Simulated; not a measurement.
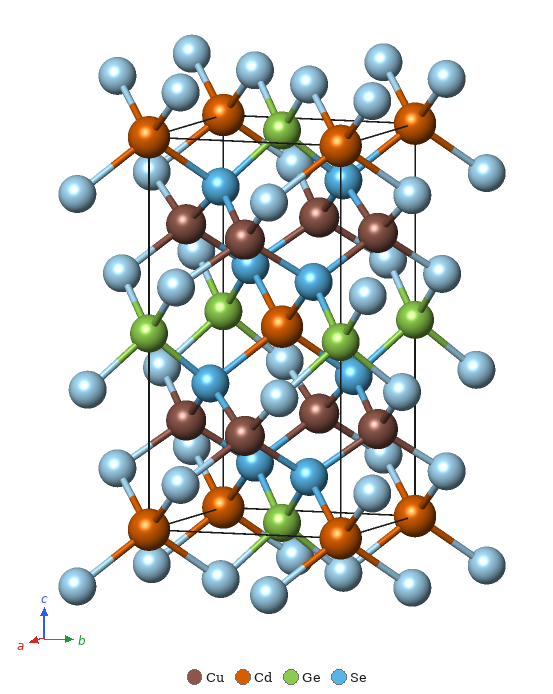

The crystal in a ball-and-stick representation, seen slightly off an axis. Thin lines show the conventional unit cell, with boundary atoms drawn in all their periodic places. Every bond is drawn to its end, so some atoms lie outside the box, in fainter colours.

CdCu₂GeSe₄, space group I-42m (No. 121), a = 5.772 Å, b = 5.772 Å, c = 11.092 Å, α = 90.00°, β = 90.00°, γ = 90.00°. The structure was taken from a structure type filled with these elements by a generator (whether the compound takes this form wasn't checked). Earlier steps of the study may have refined or changed the cell and positions. It was run through an electronic-structure code as a DFT input.

This one geometry was computed with an electronic-structure code (DFT, plane waves, PAW) at three levels of theory: r2SCAN, HSE06 and PBE0. It was relaxed beforehand with r2SCAN.

### How does the band gap change with the level of theory?

r2SCAN: a gap of 0.16 eV, direct; HSE06: a gap of 0.85 eV, direct; PBE0: a gap of 1.45 eV, direct.

### Collect the results in a table.

| level | cutoff (eV) | k-mesh of the run's cell | gap (eV) | pressure (GPa) |
| --- | --- | --- | --- | --- |
| r2SCAN | 500 | 6×6×6 | 0.16 | 0.0 |
| HSE06 | 420 | 4×4×4 | 0.85 | 0.5 |
| PBE0 | 420 | 4×4×4 | 1.45 | 0.3 |

Gaps are taken on the k-mesh, the band path or extra points of each run.

Wall-clock times with 8 atoms in the input: r2SCAN single point, 35 s; HSE06 single point, 5.6 min; PBE0 single point, 5.8 min. They ran on 4 threads of Arm Neoverse V1. The times give a sense of scale, and aren't a controlled comparison. The hosts were shared, so the times are rough. The program was a development build.
